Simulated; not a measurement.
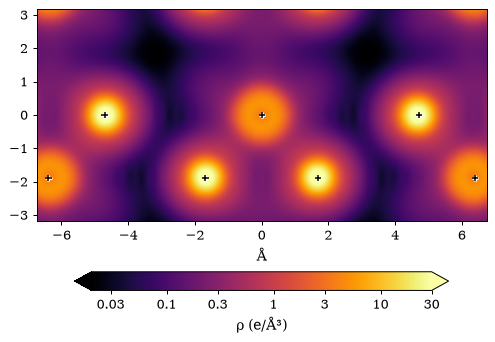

The valence pseudo-density on a plane through atoms (crosses mark nuclei in the plane).

Theory: DFT, PBE-D3(BJ), plane waves, PAW.

Candidates:
A. MoS2, a = 3.15 Å, b = 3.15 Å, c = 12.09 Å, α = 90.00°, β = 90.00°, γ = 120.00°. Space group P6₃/mmc; a cell that goes back to a database of computed crystals (as listed there, or changed since), not necessarily the ambient phase; started from the 2H bulk host prototype, which need not be the ambient phase; computed without spin polarisation.
B. WSe2, a = 3.28 Å, b = 3.28 Å, c = 12.78 Å, α = 90.00°, β = 90.00°, γ = 120.00°. Space group P6₃/mmc; a cell that goes back to a database of computed crystals (as listed there, or changed since), not necessarily the ambient phase; started from the 2H bulk host prototype, which need not be the ambient phase.
C. SnO, a = 3.84 Å, b = 3.84 Å, c = 4.76 Å, α = 90.00°, β = 90.00°, γ = 90.00°. Space group P4/nmm; a cell that goes back to a database of computed crystals (as listed there, or changed since), not necessarily the ambient phase; started from the litharge host prototype, which need not be the ambient phase.

Q: Which system is this?

A: Candidate B: WSe2 on the (110) plane of the conventional cell, which holds W and Se. W–Se (2.53 Å): ρ is about 0.55 e/Å³ halfway.

Timing: 3 timed runs behind this (PBE-D3(BJ) relaxation; inputs of 4 to 6 atoms) took 13 to 46 s of wall time each, on 2 threads of AMD EPYC 7R13 (Zen 3). Launch command of the longest: `dft run input.yaml --threads 2 --pin off --max-ram 29491MiB --backend cpu --events-out ev --progress --plain --runs-dir out`. The machines were shared, so the times are rough. The program was a development build.
